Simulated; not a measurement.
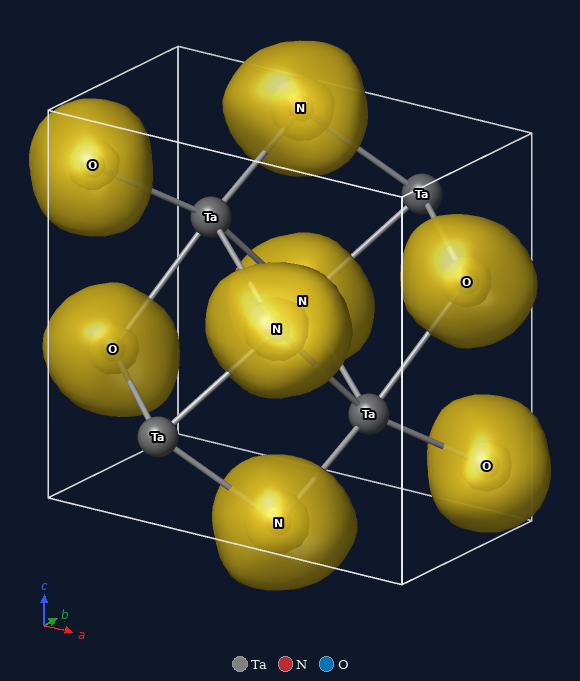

Figure 1: TaNO. Isosurface of the ELF at 0.65 (yellow), seen slightly off an axis. Only the valence region is drawn (cores and ρ < 0.01 e/Å³ removed). Sticks mark near contacts.

Space group P2₁/c; computed pressure about 6 GPa in this cell.

Level of theory: DFT, PBE, plane-wave PAW, default files, scalar-relativistic.

Core electrons are frozen (PAW), and the valence fields are smoothed inside the atomic spheres.

```
Ta N O
1.0
     4.99000    0.00000    0.00000
     0.00000    5.05000    0.00000
    -0.88509    0.00000    5.07288
Ta N O
4 4 4
Direct
  0.29378 0.04564 0.21555
  0.70622 0.54564 0.28445
  0.70622 0.95436 0.78445
  0.29378 0.45436 0.71555
  0.44225 0.75580 0.48089
  0.55775 0.25580 0.01911
  0.55775 0.24420 0.51911
  0.44225 0.74420 0.98089
  0.06297 0.32840 0.34367
  0.93703 0.82840 0.15633
  0.93703 0.67160 0.65633
  0.06297 0.17160 0.84367
```

> Identify the bonds, lone pairs and shells in this picture.

At this value the surface marks out four regions wrapped around N (the valence shell of each) and four regions wrapped around O (the valence shell of each), counted in one cell of 12 atoms. Regions shared between cells count once. Profiles from the grid: Ta–O (2.02 Å): the ELF peaks at about 0.80 in the valence shell of O, 0.6 Å from its nucleus, and drops to about 0.20 between the two atoms; no shared electron pair shows on this line. Ta–N (2.05 Å): the ELF peaks at about 0.85 in the valence shell of N, 0.6 Å from its nucleus, and is about 0.30 at the midpoint.

> Metal or insulator at this level of theory?

It is gapped, with a Kohn–Sham gap of 1.9 eV at the computed k-points (the band edges may lie off the mesh, which would make the gap smaller).

Cost: the run behind this (12 atoms in its input) took 48 s of wall time on 4 threads of Intel Xeon Platinum 8259CL (Skylake/Cascade Lake), with a peak memory of 0.96 GiB. The command was `dft run input.yaml --threads 4 --pin off --max-ram 8192MiB --backend cpu --events-out ev --progress --plain --runs-dir out`. The host was shared, and the program was a development build.
